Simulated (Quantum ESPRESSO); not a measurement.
# TaN (F-43m) in Quantum ESPRESSO: reference runs

Aim: a first look at TaN with PBE, on the cell as given and on a disturbed one.

Everything below comes from runs of Quantum ESPRESSO 7.5. Logs are shortened: lines on timing, memory, paths and dates and some standing lists are left out, and cuts for length are marked.

### Step 1. Starting point

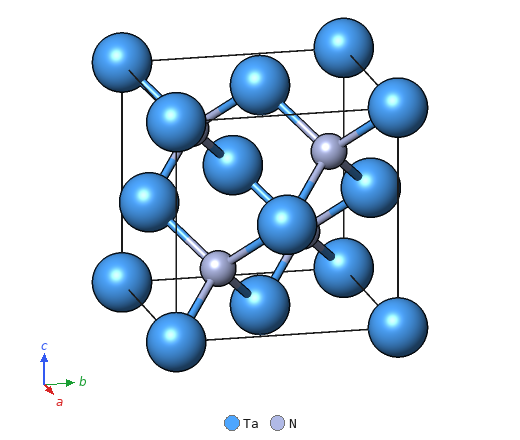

The structure, seen slightly off an axis (tantalum blue, nitrogen light blue).

The cell comes from a database or a generator and needn't be the stable form of this composition.

### Step 2. Single point, PBE

Contents of pw.in:

```
&CONTROL
  calculation = 'scf'
  prefix = 'pwscf'
  outdir = './tmp'
  pseudo_dir = './pseudo'
  tprnfor = .true.
  tstress = .true.
  disk_io = 'nowf'
/
&SYSTEM
  ibrav = 0
  nat = 2
  ntyp = 2
  ecutwfc = 60
  ecutrho = 480
  nbnd = 15
  occupations = 'smearing'
  smearing = 'fd'
  degauss = 0.00367493
/
&ELECTRONS
  conv_thr = 4d-10
  electron_maxstep = 120
  mixing_beta = 0.5
/
ATOMIC_SPECIES
Ta   180.9479 Ta_pbe_v1.uspp.F.UPF
N     14.0070 N.pbe-n-radius_5.UPF
CELL_PARAMETERS angstrom
   0.0000000000    2.4911437700    2.4911437700
   2.4911437700    0.0000000000    2.4911437700
   2.4911437700    2.4911437700    0.0000000000
ATOMIC_POSITIONS crystal
Ta     0.0000000000    0.0000000000    0.0000000000
N      0.2500000000    0.2500000000    0.2500000000
K_POINTS automatic
9 9 9 0 0 0
```

Potentials or basis: SSSP 1.3 efficiency PBE.

On the command line:

```
$ OMP_NUM_THREADS=1 pw.x -in pw.in > pw.out
```

pw.out:

```text
This program is part of the open-source Quantum ESPRESSO suite
     for quantum simulation of materials; please cite
         "P. Giannozzi et al., J. Phys.:Condens. Matter 21 395502 (2009);
         "P. Giannozzi et al., J. Phys.:Condens. Matter 29 465901 (2017);
         "P. Giannozzi et al., J. Chem. Phys. 152 154105 (2020);
     in publications or presentations arising from this work. More details at

     Message from routine setup:
     using ibrav=0 with symmetry is DISCOURAGED, use correct ibrav instead

     G-vector sticks info
     --------------------
     sticks:   dense  smooth     PW     G-vecs:    dense   smooth      PW
     Sum        1483     745    223                37117    13107    2229

     Using Slab Decomposition

     bravais-lattice index     =            0
     lattice parameter (alat)  =       6.6575  a.u.
     unit-cell volume          =     208.6522 (a.u.)^3
     number of atoms/cell      =            2
     number of atomic types    =            2
     number of electrons       =        18.00
     number of Kohn-Sham states=           15
     kinetic-energy cutoff     =      60.0000  Ry
     charge density cutoff     =     480.0000  Ry
     scf convergence threshold =      4.0E-10
     mixing beta               =       0.5000
     number of iterations used =            8  plain     mixing
     Exchange-correlation= PBE
                           (   1   4   3   4   0   0   0)

     celldm(1)=   6.657523  celldm(2)=   0.000000  celldm(3)=   0.000000
     celldm(4)=   0.000000  celldm(5)=   0.000000  celldm(6)=   0.000000

     crystal axes: (cart. coord. in units of alat)
               a(1) = (   0.000000   0.707107   0.707107 )
               a(2) = (   0.707107   0.000000   0.707107 )
               a(3) = (   0.707107   0.707107   0.000000 )

     reciprocal axes: (cart. coord. in units 2 pi/alat)
               b(1) = ( -0.707107  0.707107  0.707107 )
               b(2) = (  0.707107 -0.707107  0.707107 )
               b(3) = (  0.707107  0.707107 -0.707107 )

     PseudoPot. # 1 for Ta read from file:
     Ta_pbe_v1.uspp.F.UPF
     Pseudo is Ultrasoft + core correction, Zval = 13.0
     Generated by new atomic code, or converted to UPF format
     Using radial grid of  921 points,  7 beta functions with:
                l(1) =   0
                l(2) =   0
                l(3) =   1
                l(4) =   1
                l(5) =   2
                l(6) =   2
                l(7) =   3
     Q(r) pseudized with  6 coefficients,  rinner =    1.300   1.300   1.300
                                                       1.300   1.300   1.300
                                                       1.300

     PseudoPot. # 2 for N  read from file:
     N.pbe-n-radius_5.UPF
     Pseudo is Ultrasoft + core correction, Zval =  5.0
     Generated using "atomic" code by A. Dal Corso  v.5.1
     Using radial grid of 1085 points,  4 beta functions with:
                l(1) =   0
                l(2) =   0
                l(3) =   1
                l(4) =   1
     Q(r) pseudized with 0 coefficients

     atomic species   valence    mass     pseudopotential
     Ta               13.00   180.94790     Ta( 1.00)
     N                 5.00    14.00700     N ( 1.00)

     24 Sym. Ops. (no inversion) found

   Cartesian axes

     site n.     atom                  positions (alat units)
         1        Ta     tau(   1) = (   0.0000000   0.0000000   0.0000000  )
         2        N      tau(   2) = (   0.3535534   0.3535534   0.3535534  )

     number of k points=    35  Fermi-Dirac smearing, width (Ry)=  0.0037
                       cart. coord. in units 2pi/alat
        k(    1) = (   0.0000000   0.0000000   0.0000000), wk =   0.0027435
        k(    2) = (   0.0785674   0.0785674  -0.0785674), wk =   0.0219479
        k(    3) = (   0.1571348   0.1571348  -0.1571348), wk =   0.0219479
        k(    4) = (   0.2357023   0.2357023  -0.2357023), wk =   0.0219479
        k(    5) = (   0.3142697   0.3142697  -0.3142697), wk =   0.0219479
        k(    6) = (   0.1571348   0.0000000  -0.0000000), wk =   0.0164609
[... 27 lines left out ...]
        k(   34) = (  -0.0000000  -0.4714045   0.6285394), wk =   0.0658436
        k(   35) = (  -0.0785674  -0.3928371   0.7071068), wk =   0.0658436

     Dense  grid:    37117 G-vectors     FFT dimensions: (  48,  48,  48)

     Smooth grid:    13107 G-vectors     FFT dimensions: (  36,  36,  36)

     Initial potential from superposition of free atoms

     starting charge      17.9989, renormalised to      18.0000

     negative rho (up, down):  9.460E-02 0.000E+00
     Starting wfcs are   17 randomized atomic wfcs

     Self-consistent Calculation

     iteration #  1     ecut=    60.00 Ry     beta= 0.50
     Davidson diagonalization with overlap
     ethr =  1.00E-02,  avg # of iterations =  3.1

     negative rho (up, down):  9.715E-02 0.000E+00

     total energy              =    -161.83959206 Ry
     estimated scf accuracy    <       0.73741232 Ry

     iteration #  2     ecut=    60.00 Ry     beta= 0.50
     Davidson diagonalization with overlap
     ethr =  4.10E-03,  avg # of iterations =  2.0

     negative rho (up, down):  9.807E-02 0.000E+00

     total energy              =    -162.03385494 Ry
     estimated scf accuracy    <       0.67365975 Ry
[... 64 lines left out ...]
     iteration # 10     ecut=    60.00 Ry     beta= 0.50
     Davidson diagonalization with overlap
     ethr =  2.30E-11,  avg # of iterations =  2.0

     negative rho (up, down):  1.001E-01 0.000E+00

     total energy              =    -162.14797627 Ry
     estimated scf accuracy    <          7.3E-10 Ry

     iteration # 11     ecut=    60.00 Ry     beta= 0.50
     Davidson diagonalization with overlap
     ethr =  4.03E-12,  avg # of iterations =  1.9

     negative rho (up, down):  1.001E-01 0.000E+00

     End of self-consistent calculation

          k = 0.0000 0.0000 0.0000 (  1639 PWs)   bands (ev):

   -55.6497 -21.9868 -21.9868 -21.9868  -2.6725   7.8294   7.8294   7.8294
    12.5778  14.2916  14.2916  18.7749  18.7749  18.7749  25.8583

          k = 0.0786 0.0786-0.0786 (  1636 PWs)   bands (ev):

   -55.6486 -22.0153 -21.9908 -21.9908  -2.5596   7.5984   7.9095   7.9095
    13.1818  14.1726  14.1726  18.4631  18.8755  18.8755  24.2444

          k = 0.1571 0.1571-0.1571 (  1639 PWs)   bands (ev):

   -55.6459 -22.0865 -22.0008 -22.0008  -2.2809   7.2816   8.0969   8.0969
    14.0481  14.0481  14.4056  17.7923  18.8189  18.8189  21.9812

          k = 0.2357 0.2357-0.2357 (  1634 PWs)   bands (ev):

   -55.6428 -22.1663 -22.0122 -22.0122  -1.9813   7.2628   8.2730   8.2730
    14.2417  14.2417  14.8718  17.4410  18.2201  18.2201  20.8439
[... 143 lines left out ...]
   -55.6378 -22.2024 -22.0840 -22.0682  -1.5064   6.8370   9.0466   9.4502
    11.8837  14.2823  15.4660  16.6864  17.3547  21.1369  23.4945

          k =-0.0000-0.4714 0.6285 (  1640 PWs)   bands (ev):

   -55.6375 -22.1878 -22.1100 -22.0651  -1.4858   7.2185   8.6978   9.4485
    11.7439  14.0983  15.2550  16.8688  17.7069  22.0925  22.7176

          k =-0.0786-0.3928 0.7071 (  1629 PWs)   bands (ev):

   -55.6376 -22.1757 -22.1169 -22.0667  -1.4960   7.5866   8.2053   9.4650
    11.8395  13.8621  15.3911  16.8769  17.9931  21.6113  23.1276

     the Fermi energy is    13.8954 ev

!    total energy              =    -162.14797627 Ry
     estimated scf accuracy    <          1.4E-11 Ry
     smearing contrib. (-TS)   =      -0.00098241 Ry
     internal energy E=F+TS    =    -162.14699386 Ry

     The total energy is F=E-TS. E is the sum of the following terms:
     one-electron contribution =     -32.67381609 Ry
     hartree contribution      =      23.51354828 Ry
     xc contribution           =     -47.44257895 Ry
     ewald contribution        =    -105.54414710 Ry

     convergence has been achieved in  11 iterations

     negative rho (up, down):  1.001E-01 0.000E+00

     Forces acting on atoms (cartesian axes, Ry/au):

     atom    1 type  1   force =    -0.00000000    0.00000000    0.00000000
     atom    2 type  2   force =     0.00000000   -0.00000000   -0.00000000

     Total force =     0.000000     Total SCF correction =     0.000000

     Computing stress (Cartesian axis) and pressure

     negative rho (up, down):  1.001E-01 0.000E+00
          total   stress  (Ry/bohr**3)                   (kbar)     P=     -257.57
  -0.00175090   0.00000000  -0.00000000         -257.57        0.00       -0.00
  -0.00000000  -0.00175090   0.00000000           -0.00     -257.57        0.00
   0.00000000   0.00000000  -0.00175090            0.00        0.00     -257.57

=------------------------------------------------------------------------------=
   JOB DONE.
=------------------------------------------------------------------------------=
```

It took 29 s on 1 thread of Arm Neoverse V1, shared host; peak memory 0.28 GiB.

Results:

- Free energy: -2206.1356 eV
- Pressure: -25.8 GPa
- Band gap on the k mesh: none (metal or under the smearing width)

Levels at points of the mesh, in eV from the Fermi level:
| k point | band 6 | band 7 | band 8 | band 9 | band 10 | band 11 | band 12 | band 13 |
| --- | --- | --- | --- | --- | --- | --- | --- | --- |
| (0.00, 0.00, 0.00) | -6.07 | -6.07 | -6.07 | -1.32 | 0.40 | 0.40 | 4.88 | 4.88 |

Caveat: so large a pressure means that the cell lies far from this level's equilibrium, or that cutoff or potentials fall short. The run has no spin-orbit coupling, so splittings on Ta are missing.

### Step 3. Single point, PBE (atoms moved at random, drawn with an rms of 0.05 Å)

pw.in: that of step 2 with these lines changed.

```diff
@@ -33,4 +33,4 @@
 ATOMIC_POSITIONS crystal
-Ta     0.0000000000    0.0000000000    0.0000000000
-N      0.2500000000    0.2500000000    0.2500000000
+Ta     0.0029840000   -0.0003780000    0.0017680000
+N      0.2411450000    0.2403560000    0.2693490000
 K_POINTS automatic
```

Potentials or basis: SSSP 1.3 efficiency PBE.

On the command line:

```
$ OMP_NUM_THREADS=1 pw.x -in pw.in > pw.out
```

pw.out:

```text
This program is part of the open-source Quantum ESPRESSO suite
     for quantum simulation of materials; please cite
[... 6 lines left out ...]
     --------------------
     sticks:   dense  smooth     PW     G-vecs:    dense   smooth      PW
     Sum        1483     745    223                37117    13107    2229

     Using Slab Decomposition

     bravais-lattice index     =            0
     lattice parameter (alat)  =       6.6575  a.u.
     unit-cell volume          =     208.6522 (a.u.)^3
     number of atoms/cell      =            2
     number of atomic types    =            2
     number of electrons       =        18.00
     number of Kohn-Sham states=           15
     kinetic-energy cutoff     =      60.0000  Ry
     charge density cutoff     =     480.0000  Ry
     scf convergence threshold =      4.0E-10
     mixing beta               =       0.5000
     number of iterations used =            8  plain     mixing
     Exchange-correlation= PBE
                           (   1   4   3   4   0   0   0)

     celldm(1)=   6.657523  celldm(2)=   0.000000  celldm(3)=   0.000000
     celldm(4)=   0.000000  celldm(5)=   0.000000  celldm(6)=   0.000000

     crystal axes: (cart. coord. in units of alat)
               a(1) = (   0.000000   0.707107   0.707107 )
               a(2) = (   0.707107   0.000000   0.707107 )
               a(3) = (   0.707107   0.707107   0.000000 )

     reciprocal axes: (cart. coord. in units 2 pi/alat)
               b(1) = ( -0.707107  0.707107  0.707107 )
               b(2) = (  0.707107 -0.707107  0.707107 )
               b(3) = (  0.707107  0.707107 -0.707107 )

     PseudoPot. # 1 for Ta read from file:
     Ta_pbe_v1.uspp.F.UPF
     Pseudo is Ultrasoft + core correction, Zval = 13.0
     Generated by new atomic code, or converted to UPF format
     Using radial grid of  921 points,  7 beta functions with:
                l(1) =   0
                l(2) =   0
                l(3) =   1
                l(4) =   1
                l(5) =   2
                l(6) =   2
                l(7) =   3
     Q(r) pseudized with  6 coefficients,  rinner =    1.300   1.300   1.300
                                                       1.300   1.300   1.300
                                                       1.300

     PseudoPot. # 2 for N  read from file:
     N.pbe-n-radius_5.UPF
     Pseudo is Ultrasoft + core correction, Zval =  5.0
     Generated using "atomic" code by A. Dal Corso  v.5.1
     Using radial grid of 1085 points,  4 beta functions with:
                l(1) =   0
                l(2) =   0
                l(3) =   1
                l(4) =   1
     Q(r) pseudized with 0 coefficients

     atomic species   valence    mass     pseudopotential
     Ta               13.00   180.94790     Ta( 1.00)
     N                 5.00    14.00700     N ( 1.00)

     No symmetry found

   Cartesian axes

     site n.     atom                  positions (alat units)
         1        Ta     tau(   1) = (   0.0009829   0.0033602   0.0018427  )
         2        N      tau(   2) = (   0.3604159   0.3609738   0.3404726  )

     number of k points=   365  Fermi-Dirac smearing, width (Ry)=  0.0037

     Number of k-points >= 100: set verbosity='high' to print them.

     Dense  grid:    37117 G-vectors     FFT dimensions: (  48,  48,  48)

     Smooth grid:    13107 G-vectors     FFT dimensions: (  36,  36,  36)

     Initial potential from superposition of free atoms

     starting charge      17.9989, renormalised to      18.0000

     negative rho (up, down):  9.492E-02 0.000E+00
     Starting wfcs are   17 randomized atomic wfcs

     Self-consistent Calculation

     iteration #  1     ecut=    60.00 Ry     beta= 0.50
     Davidson diagonalization with overlap
     ethr =  1.00E-02,  avg # of iterations =  3.1

     negative rho (up, down):  9.727E-02 0.000E+00

     total energy              =    -161.83702692 Ry
     estimated scf accuracy    <       0.74252509 Ry

     iteration #  2     ecut=    60.00 Ry     beta= 0.50
     Davidson diagonalization with overlap
     ethr =  4.13E-03,  avg # of iterations =  2.0

     negative rho (up, down):  9.819E-02 0.000E+00

     total energy              =    -162.03268270 Ry
     estimated scf accuracy    <       0.68040013 Ry

     iteration #  3     ecut=    60.00 Ry     beta= 0.50
     Davidson diagonalization with overlap
     ethr =  3.78E-03,  avg # of iterations =  1.1

     negative rho (up, down):  9.950E-02 0.000E+00

     total energy              =    -162.14551206 Ry
     estimated scf accuracy    <       0.00529028 Ry

     iteration #  4     ecut=    60.00 Ry     beta= 0.50
     Davidson diagonalization with overlap
     ethr =  2.94E-05,  avg # of iterations =  3.9
[... 37 lines left out ...]
     negative rho (up, down):  1.002E-01 0.000E+00

     total energy              =    -162.14759268 Ry
     estimated scf accuracy    <       0.00000002 Ry

     iteration #  9     ecut=    60.00 Ry     beta= 0.50
     Davidson diagonalization with overlap
     ethr =  9.99E-11,  avg # of iterations =  2.1

     negative rho (up, down):  1.002E-01 0.000E+00

     total energy              =    -162.14759269 Ry
     estimated scf accuracy    <          4.3E-09 Ry

     iteration # 10     ecut=    60.00 Ry     beta= 0.50
     Davidson diagonalization with overlap
     ethr =  2.40E-11,  avg # of iterations =  1.9

     negative rho (up, down):  1.002E-01 0.000E+00

     End of self-consistent calculation

     Number of k-points >= 100: set verbosity='high' to print the bands.

     the Fermi energy is    13.8992 ev

!    total energy              =    -162.14759269 Ry
     estimated scf accuracy    <          3.3E-10 Ry
     smearing contrib. (-TS)   =      -0.00102770 Ry
     internal energy E=F+TS    =    -162.14656498 Ry

     The total energy is F=E-TS. E is the sum of the following terms:
     one-electron contribution =     -32.70111726 Ry
     hartree contribution      =      23.52621826 Ry
     xc contribution           =     -47.44388172 Ry
     ewald contribution        =    -105.52778427 Ry

     convergence has been achieved in  10 iterations

     negative rho (up, down):  1.002E-01 0.000E+00

     Forces acting on atoms (cartesian axes, Ry/au):

     atom    1 type  1   force =     0.00349960    0.00364182   -0.00549049
     atom    2 type  2   force =    -0.00349960   -0.00364182    0.00549049

     Total force =     0.010550     Total SCF correction =     0.000005

     Computing stress (Cartesian axis) and pressure

     negative rho (up, down):  1.002E-01 0.000E+00
          total   stress  (Ry/bohr**3)                   (kbar)     P=     -254.57
  -0.00173507   0.00006890  -0.00003292         -255.24       10.14       -4.84
   0.00006890  -0.00173663  -0.00003567           10.14     -255.47       -5.25
  -0.00003292  -0.00003567  -0.00171984           -4.84       -5.25     -253.00

=------------------------------------------------------------------------------=
   JOB DONE.
=------------------------------------------------------------------------------=
```

It took 3 min on 1 thread of Arm Neoverse V1, shared host; peak memory 0.4 GiB.

What came out:

| Property | Result |
| --- | --- |
| Free energy | -2206.1304 eV |
| Pressure | -25.5 GPa |
| Largest force | 0.192 eV/Å |
| Band gap on the k mesh | none (metal or under the smearing width) |

Forces on the atoms (eV/Å):
```
Ta   0.090  0.094 -0.141
N   -0.090 -0.094  0.141
```

Stress tensor (GPa, compression positive):
```
-25.52   1.01  -0.48
  1.01 -25.55  -0.52
 -0.48  -0.52 -25.30
```

The run has no spin-orbit coupling, so splittings on Ta are missing.
